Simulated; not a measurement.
# Calculations on Mg$_{12}$F

## 1. Relaxation

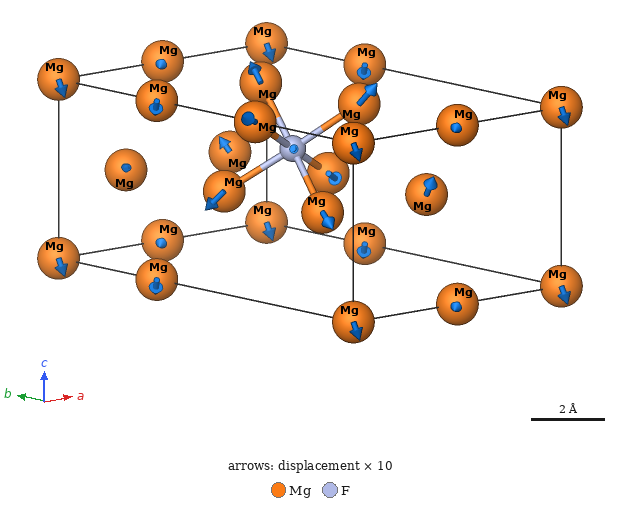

This is a relaxation of a defect cell of composition Mg12F. The starting structure is drawn; blue arrows show the displacements, 10 times their true length.

A ball-and-stick model of the cell of the calculation, seen from a free direction.

It is an interstitial F in hcp Mg. The run prepares the start of a later molecular dynamics calculation, from a guessed geometry.

Level of theory: DFT PBE, scalar-relativistic, plane waves, PAW. Set-up: plane-wave cutoff 420 eV; k-point mesh 3 × 2 × 3; occupations fermi dirac; smearing width 0.05 eV; no spin polarisation; atoms relaxed in a fixed cell; force threshold 0.08 eV/Å; at most 25 steps.

**Describe the change and its energy.**

After 2 geometry steps the energy has fallen by 0.115 eV per cell of the calculation. Largest force component: 0.36 eV/Å at the start, 0.058 eV/Å at the end. A Mg atom moves most: 0.090 Å roughly along [0 −1 2]. Largest moves by element: Mg 0.090 Å, F 0.025 Å. The lattice vectors keep their values. Near-neighbour distances that change, for instance: F–Mg 2.366 → 2.477 Å, F–Mg 2.280 → 2.367 Å, F–Mg 2.256 → 2.334 Å, F–Mg 2.165 → 2.223 Å. The run took 16 s on 2 threads of AMD EPYC 9R45 96-Core Processor (Zen 5), on a shared host, peak memory 0.72 GiB.

Limits of the set-up: the cell has an odd number of electrons but was run without spin polarisation; the k-point mesh may be coarse for a cell with partly filled bands; the program's low-accuracy preset was used; the periodic images lie only 5.2 Å apart, so the values are limited by the cell's size.

## 2. Dynamics

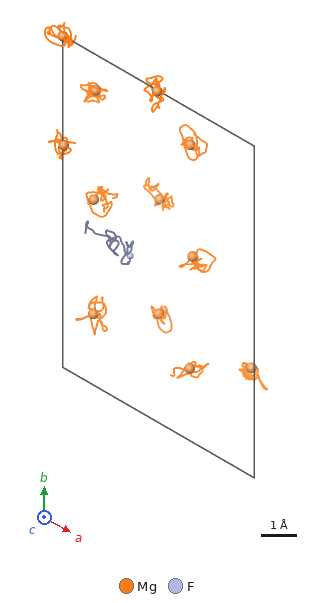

First-principles dynamics of Mg with an interstitial F (13 atoms in the cell), 900 fs long. Lines trace each atom's path, in the colour of its element; spheres stand at the starting positions. Seen along the c axis in the simulation cell.

All numbers below come from an electronic-structure code, DFT PBE, scalar-relativistic, plane waves, PAW. Run with plane-wave cutoff 420 eV; k-point mesh 3 × 2 × 3; Fermi-Dirac smearing 0.05 eV; low-accuracy preset; Langevin thermostat (NVT); set temperature 1200 K; time step 3 fs; friction 0.02 per fs.

Input file:
```yaml
accuracy: low
crystal:
  lattice:
    - [6.42, 0.0, 0.0]
    - [-4.815, 8.339825, 0.0]
    - [0.0, 0.0, 5.21304]
  atoms:
    - { symbol: Mg, position: [0.00049855, -0.00187324, -0.01008311] }
    - { symbol: Mg, position: [0.16020631, 0.21405514, 0.49440627] }
    - { symbol: Mg, position: [-0.01377845, 0.32763231, 0.00777652] }
    - { symbol: Mg, position: [0.1630118, 0.55961454, 0.48830707] }
    - { symbol: Mg, position: [0.00516085, 0.67089588, -0.01113865] }
    - { symbol: Mg, position: [0.17111038, 0.89172222, 0.50156401] }
    - { symbol: Mg, position: [0.4935664, -0.00344457, -0.00148012] }
    - { symbol: Mg, position: [0.66333941, 0.21740549, 0.51262229] }
    - { symbol: Mg, position: [0.5013754, 0.32804416, 0.01350771] }
    - { symbol: Mg, position: [0.67879279, 0.56006333, 0.4908932] }
    - { symbol: Mg, position: [0.50665422, 0.67501703, 0.00780538] }
    - { symbol: Mg, position: [0.66606244, 0.89229342, 0.50793278] }
    - { symbol: F, position: [0.35226598, 0.45332529, 0.73702424] }
basis:
  ecutwfc: 420.0
kpoints:
  mp_grid: { grid: [3, 2, 3] }
hamiltonian:
  xc: pbe
scf:
  occupations: { method: fermi_dirac, width: 0.05 }
  lower_state_search: "off"
md:
  timestep: 3.0
  n_steps: 300
  ensemble: nvt_langevin
  temperature: 1200.0
  initial_velocities: maxwell_boltzmann
  seed: 111720
  friction: 0.02
```

Command:
```bash
dft run input.yaml --threads 2 --pin off --max-ram 5120MiB --backend cpu --events-out ev --progress --plain --runs-dir out
```

Q: What do the traces tell about the motion?

A: In the second half of the run the atoms are, in the root-mean-square, this far from where they began (common drift taken out): F 2.58 Å, Mg 0.46 Å. Against the typical shortest distance between atoms in the first frame, about 2.5 Å these are large excursions, but over 900 fs one can't yet tell strong vibration from the start of diffusion. 1 of the 13 free atoms end more than three quarters of that spacing from the start. The mean temperature in the second half is 1151 K (standard deviation 208 K). The potential energy in the second half lies on average 122 meV per atom above the first frame.

Limits of the set-up: the cell has an odd number of electrons but was run without spin polarisation; the k-point mesh may be coarse for a cell with partly filled bands; the program's low-accuracy preset was used; the periodic images lie only 5.2 Å apart, so the values are limited by the cell's size.

Cost: 11 min on 2 threads of AMD EPYC 9R45 96-Core Processor (Zen 5) (shared host), peak memory 0.86 GiB.

## 3. Dynamics

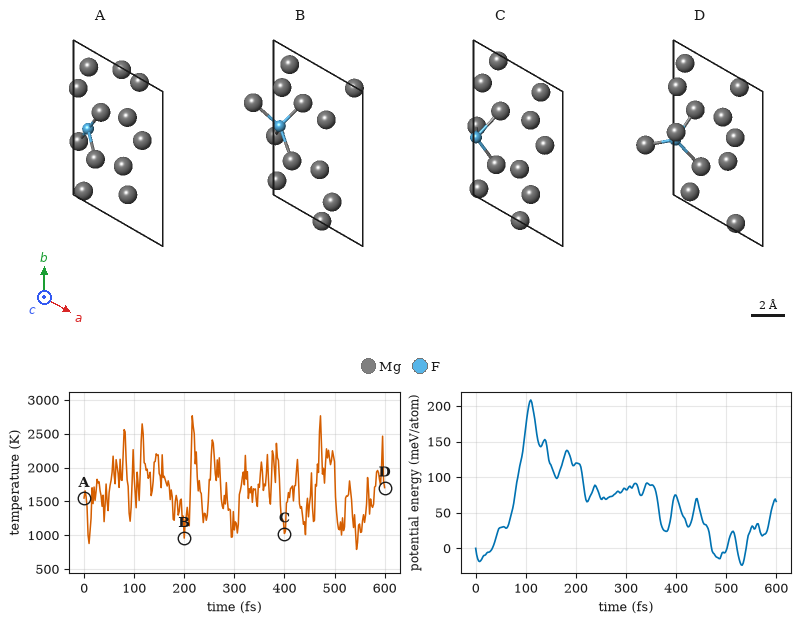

First-principles dynamics of Mg with an interstitial F (13 atoms in the cell), 600 fs long. It starts from the last geometry of an earlier run, with fresh velocities. Frames (A at 0 fs, B at 200 fs, C at 400 fs, D at 600 fs) and the history of the run. The picture is a ball-and-stick view of the simulation cell, seen along the c axis. Atoms that leave the cell re-enter on the other side. Bonds to atoms that aren't drawn are left out.

These are results of an electronic-structure code, DFT PBE, scalar-relativistic, plane waves, PAW, not measurements. Settings: plane-wave cutoff 420 eV; k-point mesh 3 × 2 × 3; Fermi-Dirac smearing 0.05 eV; low-accuracy preset; Langevin thermostat (NVT); set temperature 1680 K; time step 2 fs; friction 0.05 per fs.

> What happens in this trajectory?

Over the second half the temperature averages 1629 K (spread ±380 K). The potential energy still changes at the end, so equilibrium isn't shown. The potential energy in the second half lies on average 39.5 meV per atom above the first frame. Root-mean-square distances from the starting positions over the second half, with the common drift of all atoms taken out: F 1.97 Å, Mg 0.60 Å. Against the typical shortest distance between atoms in the first frame, about 2.7 Å these are large excursions, but over 600 fs one can't yet tell strong vibration from the start of diffusion. 1 of the 13 free atoms end more than three quarters of that spacing from the start.

Limits of the set-up: the cell has an odd number of electrons but was run without spin polarisation; the k-point mesh may be coarse for a cell with partly filled bands; the program's low-accuracy preset was used; the periodic images lie only 5.2 Å apart, so the values are limited by the cell's size.

The run took 12 min on 2 threads of AMD EPYC 9R45 96-Core Processor (Zen 5), on a shared host, peak memory 0.82 GiB.
